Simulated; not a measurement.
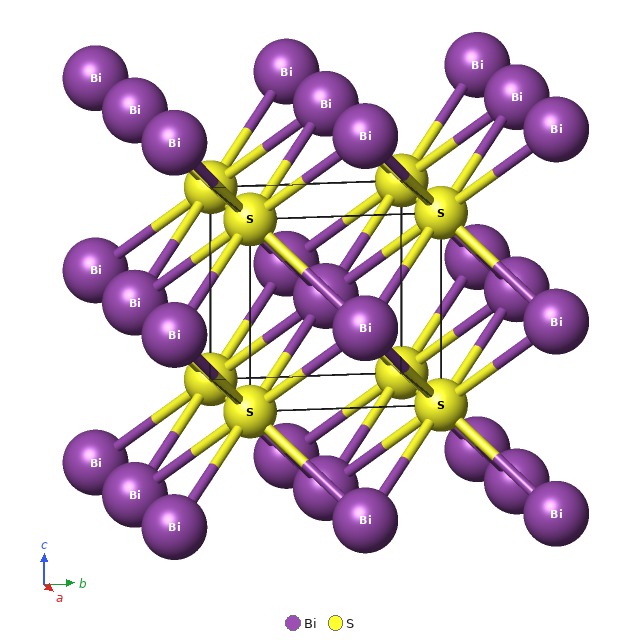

View slightly off an axis, drawn as a ball-and-stick model. Thin lines show the conventional unit cell, with boundary atoms drawn in all their periodic places. Neighbours across the faces are drawn wherever a bond reaches them. Cell: a = 3.58 Å, b = 3.58 Å, c = 3.58 Å, α = 90.00°, β = 90.00°, γ = 90.00°.

It goes back to a structure type filled with these elements by a generator (whether the compound takes this form wasn't checked). Earlier steps of the study may have refined or changed the cell and positions. An electronic-structure calculation with the program was run on it.

Question: State composition, symmetry and coordination.

Answer: Chemical formula BiS. Space group Pm-3m (No. 221), lattice primitive cubic. Prototype: caesium chloride (CsCl, B2) type. Counting shared atoms by their share gives 1 Bi, 1 S, or 2 atoms. The neighbours of Bi are eight S in a cubic arrangement at about 3.1 Å. The S atoms are each bonded to eight Bi in a cubic arrangement at about 3.1 Å. The bonds build a three-dimensional framework.

The numbers come from DFT PBE, scalar-relativistic, plane waves, PAW, using a 420 eV plane-wave basis, a 16×16×16 mesh of k-points, Gaussian smearing of 0.1 eV, no spin polarisation.

Question: Metal or not?

Answer: No gap: in this calculation bands cross the Fermi level.

Question: List the Bader charges.

Answer: Bi +0.87 e; S -0.87 e.

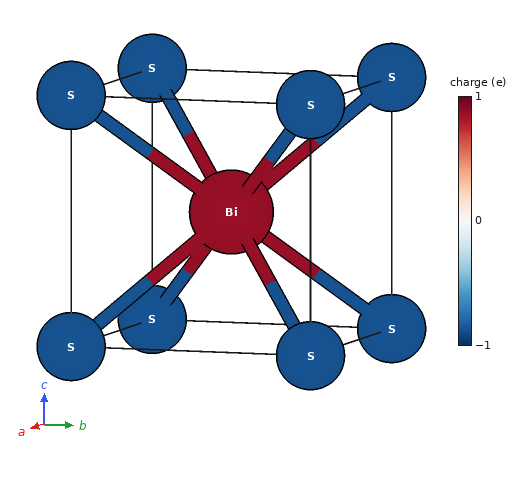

The atoms coloured by those charges. The run's cell of 2 atoms is drawn.

Question: Is this an equilibrium geometry for the method given?

Answer: Yes. All forces vanish to within 0.01 eV/Å. The pressure is 0.0 GPa, close to zero.

The PBE single point behind this (2 atoms in its input) took 19 s (wall time) on one thread of Arm Neoverse V2, with a peak memory of 0.4 GiB. Launch command: `dft run input.yaml --threads 1 --pin off --max-ram 2048MiB --backend cpu --events-out ev --progress --plain --runs-dir out`. The host was shared with other jobs. The program was a development build.
